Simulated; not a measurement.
**AlGaO₃: density, localisation and related maps**

Input

```
crystal:
  lattice:
    - [2.437911079, 1.4075286177, 4.4036063169]
    - [-2.437911079, 1.4075286177, 4.4036063169]
    - [0.0, -2.8150572354, 4.4036063169]
  atoms:
    - { symbol: Al, position: [0.3970650282, 0.3970650282, 0.3970650282] }
    - { symbol: Al, position: [0.6029349718, 0.6029349718, 0.6029349718] }
    - { symbol: Ga, position: [0.895630883, 0.895630883, 0.895630883] }
    - { symbol: Ga, position: [0.104369117, 0.104369117, 0.104369117] }
    - { symbol: O, position: [0.2054818088, 0.7945181912, 0.5] }
    - { symbol: O, position: [0.683496706, 0.0, 0.316503294] }
    - { symbol: O, position: [0.7945181912, 0.5, 0.2054818088] }
    - { symbol: O, position: [0.5, 0.2054818088, 0.7945181912] }
    - { symbol: O, position: [0.0, 0.316503294, 0.683496706] }
    - { symbol: O, position: [0.316503294, 0.683496706, 0.0] }
kpoints:
  mp_grid: { grid: [6, 6, 6] }
  band_path:
    path:
      - [0.0, 0.0, 0.0]
      - [0.5, 0.5, 0.5]
      - [0.7652240617, 0.2347759383, 0.5]
      - [0.5, -0.2347759383, 0.2347759383]
      - [0.5, 0.0, 0.0]
      - [0.3673879692, -0.3673879692, 0.0]
      - [0.6326120308, 0.0, 0.3673879692]
      - [0.5, 0.0, 0.5]
      - [0.0, 0.145833, -0.145833]
    npoints: 1
hamiltonian:
  xc: r2scan
scf:
  occupations: { method: fixed }
  n_extra_bands: 6
output:
  forces: true
  stress: true
  eigenvalues: true
  write_density: true
  write_potential: true
  elf: true
  volumetric_format: npy
```

Command:

```sh
dft run input.yaml --threads 2 --pin off --max-ram 29491MiB --backend cpu --events-out ev --progress --plain --runs-dir out
```

Below, planes, directions and counts refer to the conventional cell (a = 4.88 Å, b = 4.88 Å, c = 13.21 Å, α = 90.00°, β = 90.00°, γ = 120.00°).

Space group R32; a cell that goes back to a database of computed crystals (as listed there, or changed since), not necessarily the ambient phase; started from the corundum host prototype, which need not be the ambient phase.

These are results of DFT, r2SCAN, plane waves, PAW, not measurements.

In a PAW calculation such maps are meaningful between the atoms, not at the nuclei.

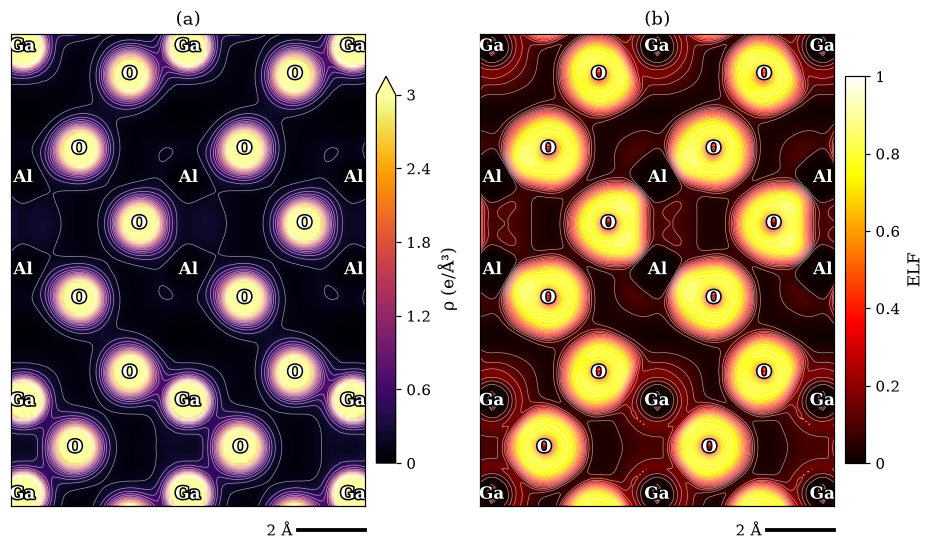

Figure 1. (a) valence pseudo-density; (b) ELF on the (100) plane of the conventional cell.

What does the map show?

Answer.
- The section cuts through Al, Ga and O sites.
- Al–O (1.87 Å): ρ at the midpoint is about 0.64 e/Å³; the ELF peaks at about 0.85 in the valence shell of O, 0.7 Å from its nucleus, and is about 0.80 at the midpoint.
- Ga–O (1.91 Å): the density is about 0.71 e/Å³ at the midpoint; the ELF peaks at about 0.85 in the valence shell of O, 0.6 Å from its nucleus, and is about 0.35 at the midpoint.
- Al–O (1.98 Å): ρ at the midpoint is about 0.5 e/Å³; the ELF peaks at about 0.85 in the valence shell of O, 0.7 Å from its nucleus, and is about 0.75 at the midpoint.
- Ga–O (2.07 Å): ρ is about 0.5 e/Å³ halfway; the ELF peaks at about 0.85 in the valence shell of O, 0.6 Å from its nucleus, and is about 0.30 at the midpoint; no localised pair shows between them.
- Between the atoms the lowest density in this plane is 0.03 e/Å³.

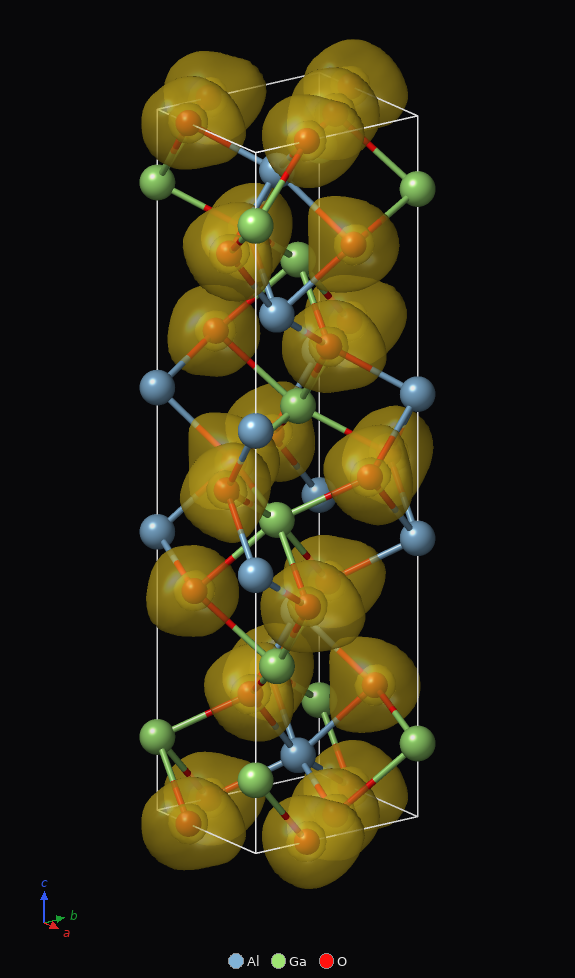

Figure 2. Isosurface of the ELF at 0.7 (yellow), seen slightly off an axis. Only the valence region is drawn (cores and ρ < 0.01 e/Å³ removed). Sticks mark near contacts.

Identify the bonds, lone pairs and shells in this picture.

Answer. At this value the surface marks out 18 regions on O in which the atom's valence shell and bonds are merged, counted in one cell of 30 atoms. Regions shared between cells count once.

Metal or insulator at this level of theory?

Answer. It is gapped, with a Kohn–Sham gap of 5.0 eV at the computed k-points (the band edges may lie off the mesh, which would make the gap smaller).

The r2SCAN single point behind this (10 atoms in its input) took 15 s on 2 threads of AMD EPYC 7R13 (Zen 3), with a peak memory of 0.77 GiB. The machine was shared, so the time is rough. The program was a development build.
